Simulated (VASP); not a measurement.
Optical-spectrum calculation, with input and output: P (part 3 of 3)

The same run, continued: P (P6₄22, 3 atoms in the cell); Kohn-Sham DFT of a periodic cell, PBEsol with D3, VASP PAW PBE potentials, recommended, no spin polarisation (VASP 6.6.1); cutoff 520 eV, 9×9×6 k-mesh, Gaussian smearing of 0.1 eV. The structure was built on a prototype by a generator; it need not be a known phase.

Geometry of the input (Å; fractional positions):
```
3.3746  0.0000  0.0000
-1.6873  2.9225  0.0000
0.0000  0.0000  4.9155
P  -0.0000  0.5000  0.3333
P  0.5000  0.5000  0.6667
P  0.5000  0.0000  0.0000
```

## Parts of OUTCAR, continued
```
  frequency dependent IMAGINARY DIELECTRIC FUNCTION (independent particle, no local field effects) current-current
     E(ev)      X         Y         Z        XY        YZ        ZX
  --------------------------------------------------------------------------------------------------------------
     0.00000   144.74396   144.67568   454.00697     0.00025     0.00000     0.00000
     0.54845    19.29649    19.29567   111.03571     0.00003     0.00000     0.00000
     1.09691    40.78744    40.77643   128.20160     0.00007     0.00000     0.00000
     1.64536    43.19591    43.18907    90.06601     0.00007     0.00000     0.00000
     2.19382    23.96028    23.95966    29.22753     0.00004     0.00000     0.00000
     2.74227    21.73541    21.73615    10.34283     0.00004     0.00000     0.00000
     3.29073    17.02941    17.02989     9.73850     0.00003     0.00000     0.00000
     3.83918    11.55000    11.55046     7.00672     0.00002     0.00000     0.00000
     4.38764    13.29540    13.29741     6.08580     0.00002     0.00000     0.00000
     4.93609    13.47114    13.47400     4.93199     0.00002     0.00000     0.00000
     5.48454     8.69694     8.69758     3.90840     0.00001     0.00000     0.00000
     6.03300     8.29589     8.29661     2.69990     0.00001     0.00000     0.00000
     6.58145     8.46992     8.46919     2.39980     0.00001     0.00000     0.00000
     7.12991     4.73570     4.73532     1.85477     0.00001     0.00000     0.00000
     7.67836     3.79423     3.79424     1.11769     0.00001     0.00000     0.00000
     8.22682     3.04613     3.04636     1.42864     0.00001     0.00000     0.00000
     8.77527     2.45212     2.45198     1.37469     0.00000     0.00000     0.00000
     9.32373     1.74429     1.74414     0.93908     0.00000     0.00000     0.00000
     9.87218     1.50112     1.50121     0.81695     0.00000     0.00000     0.00000
    10.42063     1.34994     1.34989     0.76602     0.00000     0.00000     0.00000
    10.96909     1.02362     1.02360     0.72809     0.00000     0.00000     0.00000
    11.51754     1.08096     1.08089     0.48010     0.00000     0.00000     0.00000
    12.06600     1.02764     1.02760     0.40666     0.00000     0.00000     0.00000
    12.61445     0.74893     0.74887     0.38962     0.00000     0.00000     0.00000
    13.16291     0.82466     0.82466     0.37568     0.00000     0.00000     0.00000
    13.71136     0.67758     0.67760     0.35501     0.00000     0.00000     0.00000
    14.25981     0.59490     0.59482     0.24813     0.00000     0.00000     0.00000
    14.80827     0.55820     0.55816     0.22726     0.00000     0.00000     0.00000
    15.35672     0.49880     0.49882     0.23966     0.00000     0.00000     0.00000
    15.90518     0.47622     0.47620     0.22541     0.00000     0.00000     0.00000
    16.45363     0.40518     0.40518     0.20453     0.00000     0.00000     0.00000
    17.00209     0.33237     0.33236     0.19385     0.00000     0.00000     0.00000
    17.55054     0.31285     0.31286     0.17243     0.00000     0.00000     0.00000
    18.09900     0.25969     0.25967     0.13703     0.00000     0.00000     0.00000
    18.64745     0.20745     0.20744     0.12955     0.00000     0.00000     0.00000
    19.19590     0.17749     0.17748     0.13855     0.00000     0.00000     0.00000
    19.74436     0.16573     0.16573     0.09108     0.00000     0.00000     0.00000
    20.29281     0.16109     0.16109     0.13353     0.00000     0.00000     0.00000
    20.84127     0.12160     0.12161     0.10013     0.00000     0.00000     0.00000
    21.38972     0.10446     0.10446     0.07571     0.00000     0.00000     0.00000
    21.93818     0.11579     0.11579     0.07660     0.00000     0.00000     0.00000
    22.48663     0.08424     0.08424     0.06087     0.00000     0.00000     0.00000
    23.03509     0.10800     0.10800     0.06803     0.00000     0.00000     0.00000
    23.58354     0.07133     0.07133     0.05191     0.00000     0.00000     0.00000
    24.13199     0.07605     0.07605     0.05486     0.00000     0.00000     0.00000
    24.68045     0.06821     0.06821     0.05610     0.00000     0.00000     0.00000
    25.22890     0.05666     0.05667     0.06282     0.00000     0.00000     0.00000
    25.77736     0.05804     0.05805     0.04728     0.00000     0.00000     0.00000
    26.32581     0.03932     0.03936     0.03679     0.00000     0.00000     0.00000
    26.87427     0.03962     0.04017     0.03531     0.00000     0.00000     0.00000
    27.42272     0.03936     0.03929     0.03218     0.00000     0.00000     0.00000
    27.97118     0.02978     0.02991     0.02037     0.00000     0.00000     0.00000
    28.51963     0.02735     0.02829     0.02585     0.00000     0.00000     0.00000
    29.06808     0.01920     0.01923     0.01794     0.00000     0.00000     0.00000
    29.61654     0.01924     0.01928     0.02139     0.00000     0.00000     0.00000
    30.16499     0.01557     0.01558     0.01765     0.00000     0.00000     0.00000
    30.71345     0.01469     0.01469     0.01382     0.00000     0.00000     0.00000
    31.26190     0.01783     0.01781     0.01135     0.00000     0.00000     0.00000
    31.81036     0.01059     0.01059     0.00894     0.00000     0.00000     0.00000
    32.35881     0.01405     0.01407     0.01032     0.00000     0.00000     0.00000
    32.90727     0.01259     0.01279     0.00843     0.00000     0.00000     0.00000
    33.45572     0.01278     0.01274     0.00739     0.00000     0.00000     0.00000
    34.00417     0.00994     0.00998     0.00647     0.00000     0.00000     0.00000
    34.55263     0.00828     0.00830     0.00721     0.00000     0.00000     0.00000
    35.10108     0.00716     0.00714     0.00521     0.00000     0.00000     0.00000
    35.64954     0.00479     0.00479     0.00379     0.00000     0.00000     0.00000
    36.19799     0.00580     0.00580     0.00347     0.00000     0.00000     0.00000
    36.74645     0.00434     0.00434     0.00316     0.00000     0.00000     0.00000
    37.29490     0.00359     0.00360     0.00152     0.00000     0.00000     0.00000
    37.84336     0.00373     0.00373     0.00141     0.00000     0.00000     0.00000
    38.39181     0.00272     0.00271     0.00144     0.00000     0.00000     0.00000
    38.94026     0.00195     0.00191     0.00108     0.00000     0.00000     0.00000
    39.48872     0.00071     0.00071     0.00040     0.00000     0.00000     0.00000
    40.03717     0.00062     0.00061     0.00045     0.00000     0.00000     0.00000
    40.58563     0.00049     0.00051     0.00058     0.00000     0.00000     0.00000
    41.13408     0.00040     0.00041     0.00025     0.00000     0.00000     0.00000
    41.68254     0.00021     0.00021     0.00009     0.00000     0.00000     0.00000
    42.23099     0.00051     0.00051     0.00007     0.00000     0.00000     0.00000
    42.77944     0.00012     0.00012     0.00005     0.00000     0.00000     0.00000
    43.32790     0.00015     0.00015     0.00008     0.00000     0.00000     0.00000
    43.87635     0.00015     0.00015     0.00008     0.00000     0.00000     0.00000
    44.42481     0.00006     0.00006     0.00004     0.00000     0.00000     0.00000
    44.97326     0.00008     0.00008     0.00003     0.00000     0.00000     0.00000
    45.52172     0.00005     0.00005     0.00003     0.00000     0.00000     0.00000
    46.07017     0.00004     0.00004     0.00003     0.00000     0.00000     0.00000
    46.61863     0.00004     0.00004     0.00002     0.00000     0.00000     0.00000
    47.16708     0.00003     0.00004     0.00002     0.00000     0.00000     0.00000
    47.71553     0.00003     0.00003     0.00002     0.00000     0.00000     0.00000
    48.26399     0.00003     0.00003     0.00002     0.00000     0.00000     0.00000
    48.81244     0.00003     0.00003     0.00002     0.00000     0.00000     0.00000
    49.36090     0.00003     0.00003     0.00002     0.00000     0.00000     0.00000
    49.90935     0.00002     0.00002     0.00002     0.00000     0.00000     0.00000
    50.45781     0.00002     0.00002     0.00001     0.00000     0.00000     0.00000
    51.00626     0.00002     0.00002     0.00001     0.00000     0.00000     0.00000
    51.55472     0.00002     0.00002     0.00001     0.00000     0.00000     0.00000
    52.10317     0.00002     0.00002     0.00001     0.00000     0.00000     0.00000
    52.65162     0.00002     0.00002     0.00001     0.00000     0.00000     0.00000
    53.20008     0.00002     0.00002     0.00001     0.00000     0.00000     0.00000
    53.74853     0.00002     0.00002     0.00001     0.00000     0.00000     0.00000
    54.29699     0.00001     0.00001     0.00001     0.00000     0.00000     0.00000

  frequency dependent      REAL DIELECTRIC FUNCTION (independent particle, no local field effects) current-current
     E(ev)        X           Y           Z          XY          YZ          ZX
  --------------------------------------------------------------------------------------------------------------
     0.00000    29.08297    29.10422   112.20601     0.00005     0.00000     0.00000
     0.54845    40.34766    40.34991   158.14915     0.00007     0.00000     0.00000
     1.09691    26.10287    26.10589   -82.64068     0.00004     0.00000     0.00000
     1.64536    26.89664    26.90135   -24.43332     0.00004     0.00000     0.00000
     2.19382     7.55705     7.55573   -43.89727     0.00001     0.00000     0.00000
     2.74227    -5.19934    -5.19825   -23.40285    -0.00001     0.00000     0.00000
     3.29073    -5.08903    -5.08732   -14.14004    -0.00001     0.00000     0.00000
     3.83918     0.77550     0.77478   -10.35243    -0.00000     0.00000     0.00000
     4.38764    -4.41606    -4.41500    -9.13650    -0.00001     0.00000     0.00000
     4.93609    -4.61487    -4.61543    -8.30453    -0.00001     0.00000     0.00000
     5.48454    -5.25885    -5.25916    -6.55661    -0.00001     0.00000     0.00000
     6.03300    -1.98435    -1.98357    -4.82672    -0.00001     0.00000     0.00000
     6.58145    -5.44725    -5.44790    -4.59234    -0.00001     0.00000     0.00000
     7.12991    -5.03860    -5.03836    -3.63513    -0.00001     0.00000     0.00000
     7.67836    -4.10420    -4.10384    -3.13386    -0.00001     0.00000     0.00000
     8.22682    -3.65440    -3.65463    -2.35761    -0.00001     0.00000     0.00000
     8.77527    -3.35043    -3.35045    -2.46707    -0.00001     0.00000     0.00000
     9.32373    -2.87013    -2.87002    -1.96081    -0.00001     0.00000     0.00000
     9.87218    -2.49525    -2.49535    -1.57326    -0.00001     0.00000     0.00000
    10.42063    -1.97149    -1.97153    -1.49741    -0.00001     0.00000     0.00000
    10.96909    -1.65677    -1.65672    -1.28466    -0.00000     0.00000     0.00000
    11.51754    -1.59824    -1.59820    -1.12724    -0.00000     0.00000     0.00000
    12.06600    -1.35198    -1.35197    -0.91764    -0.00000     0.00000     0.00000
    12.61445    -1.07711    -1.07707    -0.64276    -0.00000     0.00000     0.00000
    13.16291    -0.89273    -0.89272    -0.62433    -0.00000     0.00000     0.00000
    13.71136    -0.81476    -0.81469    -0.47303    -0.00000     0.00000     0.00000
    14.25981    -0.75197    -0.75194    -0.40551    -0.00000     0.00000     0.00000
    14.80827    -0.66434    -0.66428    -0.22933    -0.00000     0.00000     0.00000
    15.35672    -0.52849    -0.52847    -0.18417    -0.00000     0.00000     0.00000
    15.90518    -0.47952    -0.47952    -0.07367    -0.00000     0.00000     0.00000
    16.45363    -0.41621    -0.41616    -0.06806    -0.00000     0.00000     0.00000
    17.00209    -0.30284    -0.30281     0.04551    -0.00000     0.00000     0.00000
    17.55054    -0.24651    -0.24647     0.07704    -0.00000     0.00000     0.00000
    18.09900    -0.17926    -0.17922     0.13466    -0.00000     0.00000     0.00000
    18.64745    -0.09949    -0.09946     0.20132    -0.00000     0.00000     0.00000
    19.19590    -0.04588    -0.04583     0.18829    -0.00000     0.00000     0.00000
    19.74436     0.04665     0.04669     0.26519    -0.00000     0.00000     0.00000
    20.29281     0.08079     0.08084     0.30346    -0.00000     0.00000     0.00000
    20.84127     0.13518     0.13522     0.31025    -0.00000     0.00000     0.00000
    21.38972     0.18618     0.18622     0.35340    -0.00000     0.00000     0.00000
    21.93818     0.23077     0.23082     0.38703    -0.00000     0.00000     0.00000
    22.48663     0.25794     0.25800     0.41360    -0.00000     0.00000     0.00000
    23.03509     0.28982     0.28988     0.44715    -0.00000     0.00000     0.00000
    23.58354     0.32711     0.32717     0.47315    -0.00000     0.00000     0.00000
    24.13199     0.36249     0.36256     0.50512    -0.00000     0.00000     0.00000
    24.68045     0.39868     0.39877     0.52038    -0.00000     0.00000     0.00000
    25.22890     0.41214     0.41224     0.53500    -0.00000     0.00000     0.00000
    25.77736     0.43474     0.43488     0.54536    -0.00000     0.00000     0.00000
    26.32581     0.46654     0.46678     0.56723    -0.00000     0.00000     0.00000
    26.87427     0.48501     0.48491     0.58233    -0.00000     0.00000     0.00000
    27.42272     0.50929     0.50939     0.59550    -0.00000     0.00000     0.00000
    27.97118     0.52363     0.52371     0.61325    -0.00000     0.00000     0.00000
    28.51963     0.54635     0.54662     0.63467    -0.00000     0.00000     0.00000
    29.06808     0.56701     0.56673     0.64638    -0.00000     0.00000     0.00000
    29.61654     0.58558     0.58543     0.66134    -0.00000     0.00000     0.00000
    30.16499     0.60214     0.60203     0.66954    -0.00000     0.00000     0.00000
    30.71345     0.61834     0.61826     0.68190    -0.00000     0.00000     0.00000
    31.26190     0.63128     0.63121     0.69418    -0.00000     0.00000     0.00000
    31.81036     0.64660     0.64658     0.70909    -0.00000     0.00000     0.00000
    32.35881     0.65883     0.65884     0.71707    -0.00000     0.00000     0.00000
    32.90727     0.67111     0.67112     0.72784    -0.00000     0.00000     0.00000
    33.45572     0.68310     0.68304     0.73775    -0.00000     0.00000     0.00000
    34.00417     0.69043     0.69045     0.74705    -0.00000     0.00000     0.00000
    34.55263     0.70044     0.70034     0.75514    -0.00000     0.00000     0.00000
    35.10108     0.71292     0.71287     0.76049    -0.00000     0.00000     0.00000
    35.64954     0.72161     0.72156     0.76917    -0.00000     0.00000     0.00000
    36.19799     0.73000     0.72997     0.77503    -0.00000     0.00000     0.00000
    36.74645     0.73872     0.73868     0.78349    -0.00000     0.00000     0.00000
    37.29490     0.74811     0.74808     0.79015    -0.00000     0.00000     0.00000
    37.84336     0.75512     0.75508     0.79726    -0.00000     0.00000     0.00000
    38.39181     0.76163     0.76159     0.80348    -0.00000     0.00000     0.00000
    38.94026     0.76924     0.76926     0.80923    -0.00000     0.00000     0.00000
    39.48872     0.77603     0.77602     0.81504    -0.00000     0.00000     0.00000
    40.03717     0.78344     0.78343     0.82088    -0.00000     0.00000     0.00000
    40.58563     0.78969     0.78968     0.82552    -0.00000     0.00000     0.00000
    41.13408     0.79589     0.79587     0.83049    -0.00000     0.00000     0.00000
    41.68254     0.80189     0.80188     0.83543    -0.00000     0.00000     0.00000
    42.23099     0.80740     0.80738     0.84005    -0.00000     0.00000     0.00000
    42.77944     0.81261     0.81260     0.84442    -0.00000     0.00000     0.00000
    43.32790     0.81777     0.81776     0.84859    -0.00000     0.00000     0.00000
    43.87635     0.82268     0.82266     0.85257    -0.00000     0.00000     0.00000
    44.42481     0.82728     0.82727     0.85635    -0.00000     0.00000     0.00000
    44.97326     0.83177     0.83176     0.86003    -0.00000     0.00000     0.00000
    45.52172     0.83605     0.83603     0.86354    -0.00000     0.00000     0.00000
    46.07017     0.84016     0.84015     0.86692    -0.00000     0.00000     0.00000
    46.61863     0.84412     0.84411     0.87017    -0.00000     0.00000     0.00000
    47.16708     0.84792     0.84791     0.87330    -0.00000     0.00000     0.00000
    47.71553     0.85158     0.85157     0.87631    -0.00000     0.00000     0.00000
    48.26399     0.85510     0.85509     0.87921    -0.00000     0.00000     0.00000
    48.81244     0.85850     0.85849     0.88201    -0.00000     0.00000     0.00000
    49.36090     0.86177     0.86176     0.88471    -0.00000     0.00000     0.00000
    49.90935     0.86492     0.86491     0.88731    -0.00000     0.00000     0.00000
    50.45781     0.86797     0.86796     0.88983    -0.00000     0.00000     0.00000
    51.00626     0.87091     0.87090     0.89226    -0.00000     0.00000     0.00000
    51.55472     0.87375     0.87375     0.89461    -0.00000     0.00000     0.00000
    52.10317     0.87650     0.87649     0.89688    -0.00000     0.00000     0.00000
    52.65162     0.87916     0.87915     0.89908    -0.00000     0.00000     0.00000
    53.20008     0.88173     0.88172     0.90120    -0.00000     0.00000     0.00000
    53.74853     0.88421     0.88421     0.90326    -0.00000     0.00000     0.00000
    54.29699     0.88662     0.88661     0.90526    -0.00000     0.00000     0.00000
```

## CONTCAR
```
P
   1.00000000000000
     3.3746299999999998    0.0000000000000000    0.0000000000000000
    -1.6873100000000001    2.9225099999999999    0.0000000000000000
     0.0000000000000000    0.0000000000000000    4.9154600000000004
  P
     3
Direct
     0.0000000000000000    0.5000000000000000    0.3333299999999966
     0.5000000000000000    0.5000000000000000    0.6666700000000034
     0.5000000000000000    0.0000000000000000    0.0000000000000000

  0.00000000E+00  0.00000000E+00  0.00000000E+00
  0.00000000E+00  0.00000000E+00  0.00000000E+00
  0.00000000E+00  0.00000000E+00  0.00000000E+00
```

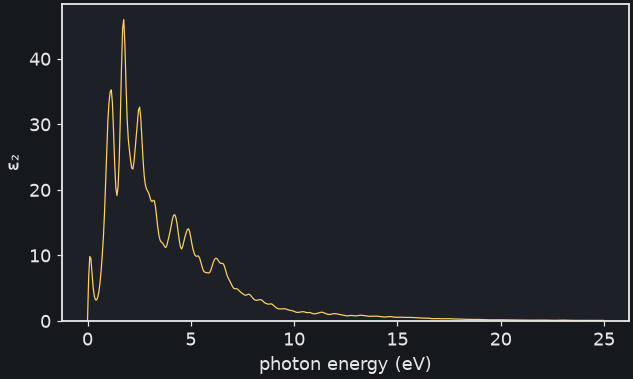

Figure 1. Imaginary part of the dielectric function (first component that the program prints). The highest peak, 46.0, lies at 1.76 eV.

## Results in brief

| quantity | value |
| --- | --- |
| outcome | converged |
| space group (tolerance 0.01 Å) | P6₄22 (181) |
| electrons treated | 15 |
| free energy | −16.7363 eV |
| dispersion energy | −0.4934 eV |
| Fermi energy of the self-consistent step | 8.362 eV |
| gap on the k-point mesh | none (metallic) |
| pressure | −4.76 GPa |
| largest force (length of the vector) | under 0.001 eV/Å |
| wall time | 65 s |
| peak memory | 0.29 GiB |

## Remarks

Settings noted for this run: ISMEAR set to 0; SIGMA set to 0.1; PREC set to Normal.

Hardware: one MPI rank of Intel Xeon Platinum 8259CL (Skylake/Cascade Lake). The host was shared with other jobs.
